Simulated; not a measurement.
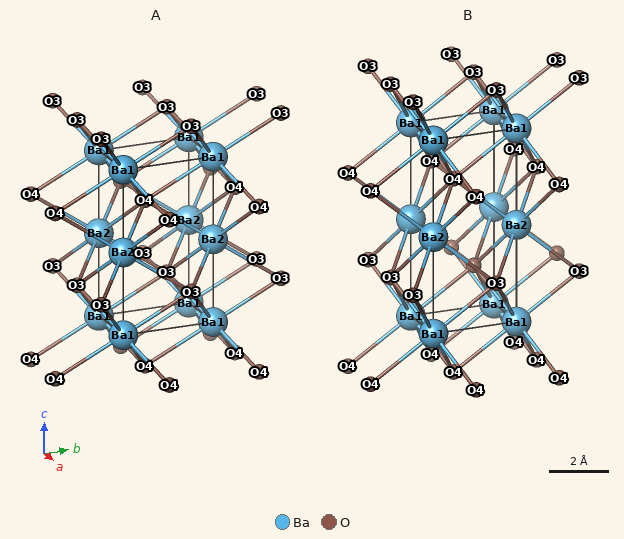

Two geometries of a crystal of BaO (built on the NiAs type), drawn at one scale. One is the start of a relaxation, the other its converged end. A ball-and-stick model of the cell of the calculation, seen slightly off an axis.

All numbers below come from DFT PBEsol, scalar-relativistic, plane waves, PAW. (plane-wave cutoff 420 eV; k-point mesh 10 × 10 × 6; occupations gaussian; smearing width 0.05 eV; no spin polarisation; cell and atoms relaxed; force threshold 0.01 eV/Å; at most 60 steps)

Which one is relaxed?

Answer. Structure B is the relaxed one. Over 8 accepted moves (11 points after the start) the energy falls by 374 meV per atom. All forces vanish by symmetry, so only the cell relaxes. The pressure goes from 3.04 to 0.00 GPa. The SCF was repeated 3 times at an unchanged geometry on a basis and grid sized afresh for the cell, which shifted the energy by 15.0 meV per atom at most. No atom moves by more than 0.005 Å relative to the cell. The drawn cell changes at constant volume: a = b 4.078 → 3.772 Å (−7.5 %), c 5.684 → 6.644 Å (+16.9 %). Among the contacts that change: Ba1–Ba2 2.842 → 3.322 Å, Ba1–O3 2.750 → 2.739 Å. Among the angles between lasting bonds that change: Ba1–O3–Ba2 62.2° → 74.7°, Ba1–O3–Ba1 95.7° → 87.0°, O3–Ba1–O4 84.3° → 93.0°. The space group stays P6_3/mmc (No. 194).

Run time: the PBEsol cell relaxation behind this (4 atoms in its input) took 39 s (wall time) on 4 threads (processor not recorded). The program was a development build.
